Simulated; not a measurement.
CdHgTe2 (space group P-4m2, No. 115): the input geometry of an electronic-structure calculation (not necessarily at equilibrium); the starting structure was generated, so it need not be a known form of this composition.

Space group P-4m2 (No. 115). a = 4.648 Å, b = 4.648 Å, c = 6.549 Å, α = 90.00°, β = 90.00°, γ = 90.00°
```json
{"atom": "Cd", "site": "1a", "symmetry": "-4m2", "x": "0.0000", "y": "0.0000", "z": "0.0000"}
{"atom": "Te", "site": "2g", "symmetry": "2mm.", "x": "0.0000", "y": "0.5000", "z": "0.2489"}
{"atom": "Hg", "site": "1c", "symmetry": "-4m2", "x": "0.5000", "y": "0.5000", "z": "0.5000"}
```

Bonds are taken as Cd–Te below 3.2 Å and Hg–Te below 3.2 Å. Atoms with one bond or none are removed and atoms with two bonds are replaced by edges, until no such atom is left.

Derive the underlying net.

The result is a uninodal 4-connected, three-periodic net: Cd, Te and Hg are 4-connected nodes. It is the dia net, known from diamond, zinc blende and cristobalite. It is a single net, without interpenetration.

```json
{"node": "Cd, Te and Hg", "links": "4", "point symbol": "6⁶", "coordination sequence": "4 12 24 42 64 92 124 162"}
```

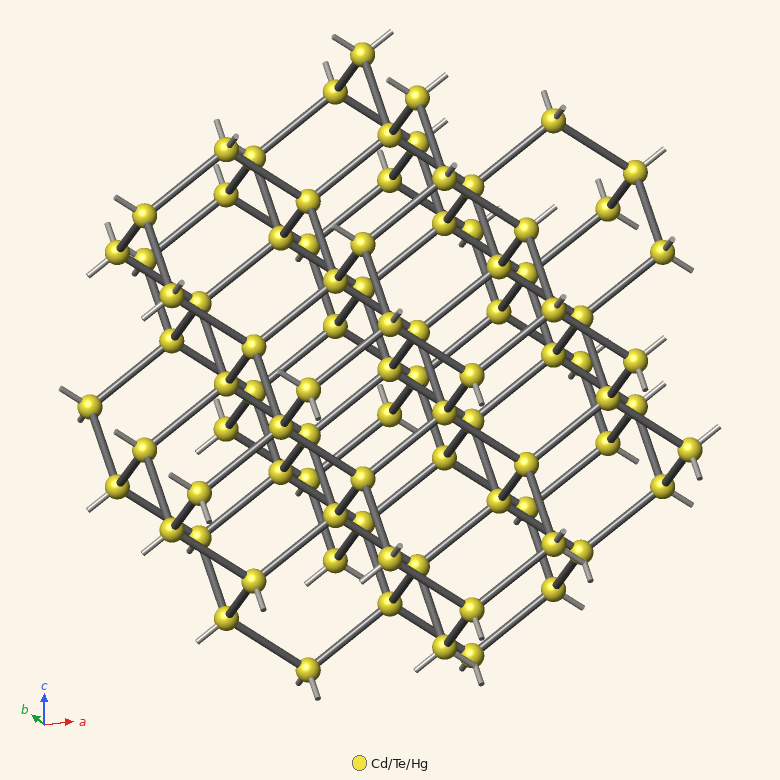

Nodes are coloured by topological kind. Edges to nodes outside the piece are drawn as stubs.

Time and hardware: the HSE06 single point behind this (4 atoms in its input) took 58 s of wall time on 4 threads of Arm Neoverse N1, with a peak memory of 2 GiB. The command was `dft run input.yaml --threads 4 --pin off --max-ram 3686MiB --backend cpu --events-out ev --progress --plain --runs-dir out`. The host was shared, and the program was a development build.
